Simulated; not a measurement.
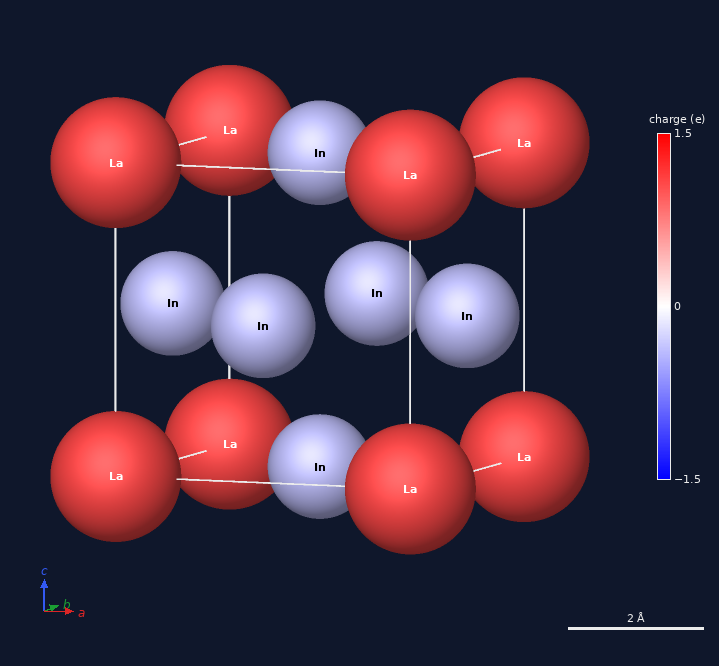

The figure gives a spheres-only picture of the atoms, viewed slightly off an axis. The parallelepiped is the simulation cell. The atoms of this LaIn3 cell are coloured by their Bader charge.

All computed values are from DFT, PAW plane waves, PBE0. Settings: an energy cutoff of 420 eV, Brillouin-zone sampling on a 2×2×2 mesh, Fermi-Dirac smearing of 0.1 eV, no spin polarisation.

Which atoms are positive and which negative?

Answer. Most positive: La; most negative: In. Charges: about La +1.1 e; In -0.4 e.

The model is a generated cell, made by putting these elements into a known structure type (the compound may or may not exist in this form); its atoms and cell weren't optimised. It was run through an electronic-structure code as a DFT input.

Timing: the run behind this (4 atoms in its input) needed 13 s on 2 threads (processor not recorded). The program was a development build.
